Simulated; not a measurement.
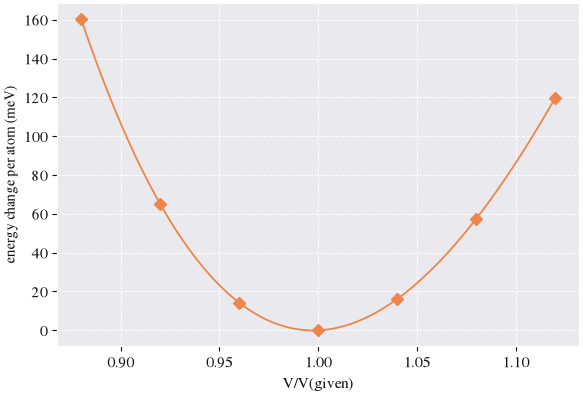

The figure shows the energy change per atom against V/V(given).

Calculation: plane-wave DFT, scalar-relativistic PAW made under PBE with cores redone for the functional, no dispersion; the given relaxed cell is scaled uniformly, energy at zero smearing counts from the unscaled cell, pressure at the given Fermi-Dirac smearing is positive in compression. Level: PBE, no spin polarisation.

### For which of these solids was it computed?
A. Ir, P6/mmm (No. 191), 15.0 Å³/atom
B. Nb, Fm-3m (No. 225), 18.8 Å³/atom
C. Be, Im-3m (No. 229), 7.8 Å³/atom
D. As, Cmce (No. 64), 24.7 Å³/atom

B, Nb: energy change per atom from 0 meV to 160 meV, V0 18.75 Å³/atom, B0 163 GPa. The others give: Ir, energy change per atom from 0 meV to 274 meV, V0 14.95 Å³/atom, B0 323 GPa; Be, energy change per atom from 0.00 meV to 51.14 meV, V0 7.813 Å³/atom, B0 124 GPa; As, energy change per atom from 0.00 meV to 81.51 meV, V0 24.69 Å³/atom, B0 58.5 GPa.

For As, limits of the calculation: bonds stretch with the cell, so the curve is stiffer than the relaxed crystal.

Time and hardware: 28 timed runs behind this (PBE equation of state) needed 1.2 to 44 s of wall time each (median 4.8 s), on one thread of Intel Xeon Platinum 8259CL (Skylake/Cascade Lake). The hosts were shared with other jobs. The program was a development build.
